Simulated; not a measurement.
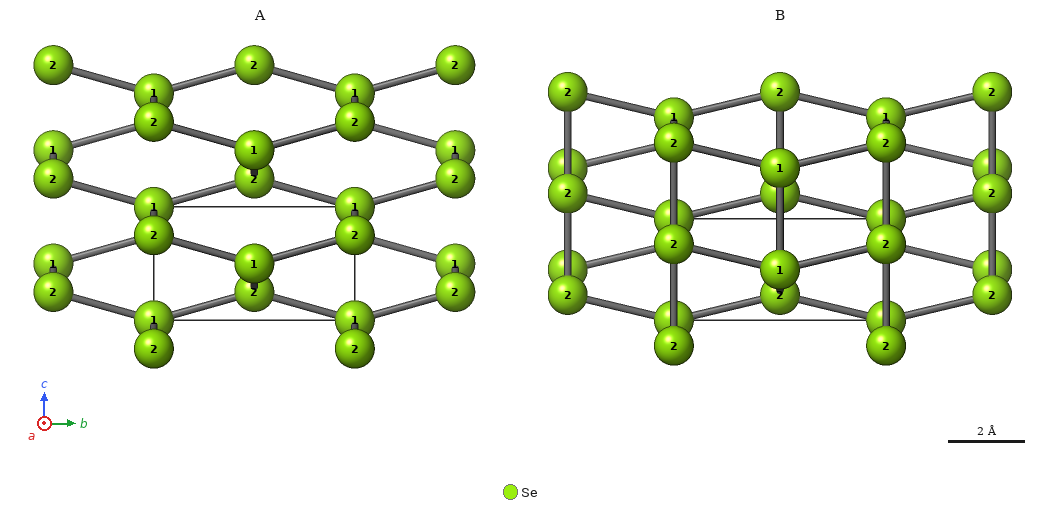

Two geometries of solid Se (built on the beta-tin_141 type), drawn at one scale. One is the start of a relaxation, the other its converged end. The picture is a ball-and-stick view of the conventional cell (2 times the calculation's cell), repeated 1 × 1 × 2 with one cell outlined, seen along the a axis. Lengths and directions refer to the drawn axes.

Computed with an electronic-structure code, DFT PBEsol, scalar-relativistic, plane waves, PAW. Settings: plane-wave cutoff 420 eV; k-point mesh 16 × 16 × 16; occupations gaussian; smearing width 0.1 eV; no spin polarisation; cell and atoms relaxed; force threshold 0.01 eV/Å; at most 80 steps.

Question: Which one is relaxed?

Answer: Structure B is the relaxed one. Case: beta-tin type (I4_1/amd, No. 141). The atoms keep their places relative to the cell (all moves are under 0.005 Å). The drawn cell changes as follows: a = b 5.348 → 5.649 Å (+5.6 %), c 3.018 → 2.701 Å (−10.5 %); the volume changes by −0.2 %. Some distances before and after: Se1–Se1 3.018 → 2.701 Å, Se1–Se2 2.779 → 2.904 Å. Bond angles that change, for instance: Se2–Se1–Se2 148.5° → 153.1°. The space group stays I4_1/amd (No. 141). Over 8 accepted moves (12 points after the start) the energy falls by 38.7 meV per atom. All forces vanish by symmetry, so only the cell relaxes. The pressure goes from −0.24 to −0.01 GPa. The line search rejected the trial steps at points 5, 7, 9 of the run, counted from 0. The SCF was repeated once at an unchanged geometry on a basis and grid sized afresh for the cell, which shifted the energy by less than 0.05 meV per atom at most. The run took roughly 90 core-seconds on a shared host.
